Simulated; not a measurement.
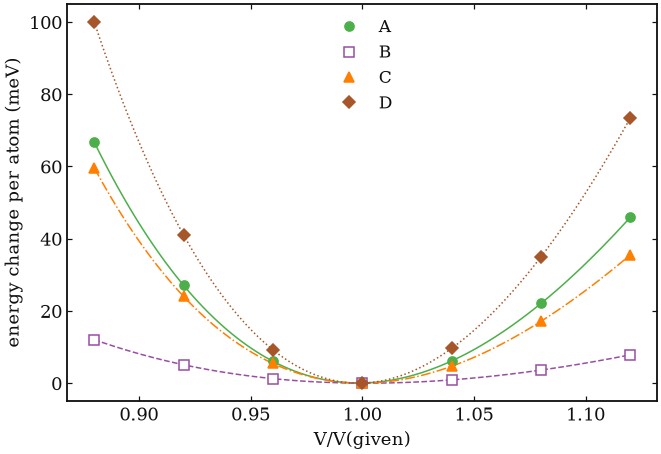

Plotted: energy change per atom against V/V(given), with one curve for each element, for Cs, Si, Ti and Zn (all in space group P6_3/mmc (No. 194)). The labels are replaced by letters.

Computed with an electronic-structure code: plane-wave DFT, scalar-relativistic PAW made under PBE with cores redone for the functional, no dispersion; the given relaxed cell is scaled uniformly, energy at zero smearing counts from the unscaled cell, pressure at the given Fermi-Dirac smearing is positive in compression. Level: revPBE, no spin polarisation.

```tsv
setting	value
wave cutoff	420 eV
smearing width	0.1 eV
```

Which letter stands for which compound?

Answer. A: Si; B: Cs; C: Zn; D: Ti.

Timing: 28 timed runs behind this (revPBE equation of state) needed 1.7 to 13 s of wall time each (median 3.5 s), on 2 threads of Arm Neoverse V1 or Arm Neoverse V2 (where recorded). Some shared hosts; development build.
